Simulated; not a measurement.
System: Tl.

```
CELL_PARAMETERS angstrom
5.77458 0.00000 0.00000
-2.88729 5.00093 0.00000
0.00000 0.00000 3.54712
ATOMIC_POSITIONS crystal
Tl 0.00000 0.00000 0.00000
Tl 0.33333 0.66667 0.50000
Tl 0.66667 0.33333 0.50000
```

Space group P6/mmm; set up as Tl, omega (AlB2-type); a generated structure, not necessarily the stable one; computed without spin polarisation.

Method: DFT, RPBE, plane waves (420 eV) with PAW, scalar-relativistic.

> What will maps of the valence pseudo-density and electron localisation function show?

Tl–Tl (3.33 Å): the density is about 0.13 e/Å³ at the midpoint; the ELF is about 0.20 at the midpoint (no shared electron pair shows on this line).

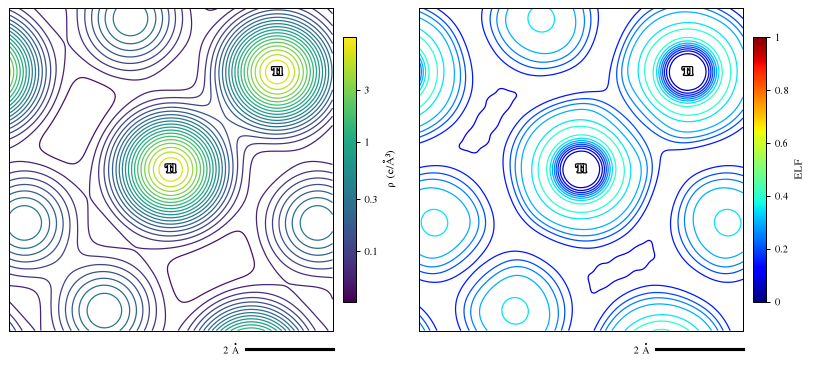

Computed valence pseudo-density and electron localisation function on the (111) plane of the conventional cell, in this order. 

Run time: the run behind this (3 atoms in its input) took 4.3 s of wall time on 2 threads of Intel Xeon Platinum 8259CL (Skylake/Cascade Lake). The host was shared with other jobs. The program was a development build.
